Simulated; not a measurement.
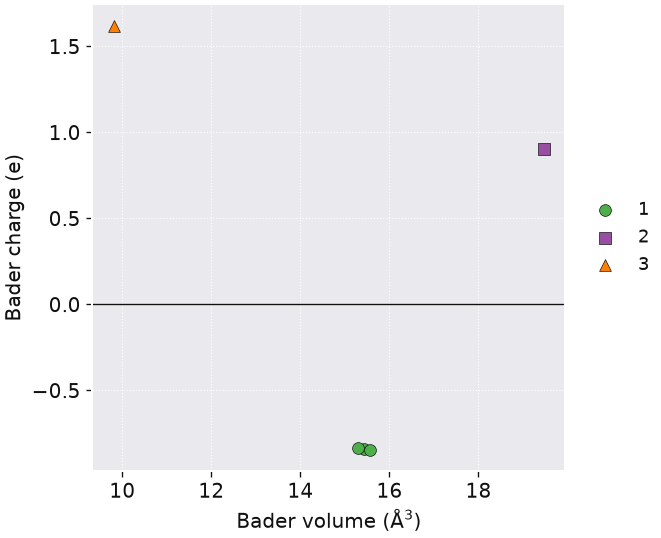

Bader charges of the atoms (positive: electrons lost), against the volumes of their basins.

System: KMnF$_{3}$, space group P1, 5 atoms in the cell.

Method: DFT with r2SCAN, PAW plane waves, spin-polarised, 4×4×4 k mesh, 500 eV cutoff.

### Which number is which element?

1 is F; 2 is K; 3 is Mn. The Bader charges are Mn +1.62 e, K +0.90 e and F −0.84 e.

The atoms aren't at rest in this cell (largest force 1.1 eV/Å), so the relaxed material can differ.

Timing: the run behind this (5 atoms in its input) took 49 s on one thread (processor not recorded). The program was a development build.
